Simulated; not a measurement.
This input was run:

```
crystal:
  lattice:
    - [2.0646357628, 1.1920180135, 7.5570368466]
    - [-2.0646357628, 1.1920180135, 7.5570368466]
    - [0.0, -2.3840360267, 7.5570368467]
  atoms:
    - { symbol: K, position: [1.0, 0.0, 0.0] }
    - { symbol: Bi, position: [0.5, 0.5, 0.5] }
    - { symbol: S, position: [0.2366410045, 0.2366410045, 0.2366410045] }
    - { symbol: S, position: [0.7633589955, 0.7633589955, 0.7633589955] }
kpoints:
  mp_grid: { grid: [6, 6, 6] }
  band_path:
    path:
      - [0.0, 0.0, 0.0]
      - [0.5, 0.5, 0.5]
      - [0.8160049489, 0.1839950511, 0.5]
      - [0.5, -0.1839950511, 0.1839950511]
      - [0.5, 0.0, 0.0]
      - [0.3419975256, -0.3419975256, 0.0]
      - [0.6580024744, 0.0, 0.3419975256]
      - [0.5, 0.0, 0.5]
      - [0.0, 0.125, -0.125]
    npoints: 1
hamiltonian:
  xc: hse06
scf:
  occupations: { method: fixed }
  n_extra_bands: 5
output:
  forces: true
  stress: true
  eigenvalues: true
```

What will the density of states look like?

There is a gap; over the k points computed it is 2.14 eV (indirect; the smallest direct gap is 2.51 eV). Within the window shown, the tallest peak of the filled states lies 1.1 eV under the valence-band top, at about 6 states per eV and cell.

Spin-orbit coupling is left out, which matters for Bi.

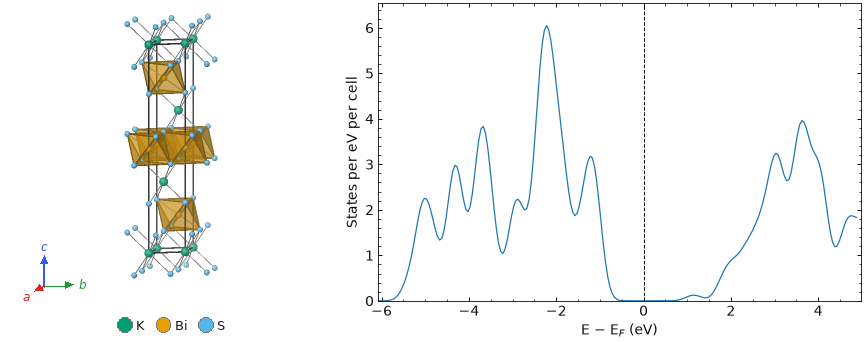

Density of states, beside the structure. Energies are counted from the Fermi level, put mid-gap where there is a gap. The curve is built from the levels of the k mesh with Gaussians 0.4 eV wide, which also blur the band edges.

Cost: the HSE06 single point behind this (4 atoms in its input) took 3.1 min (wall time) on 4 threads (processor not recorded). The program was a development build.
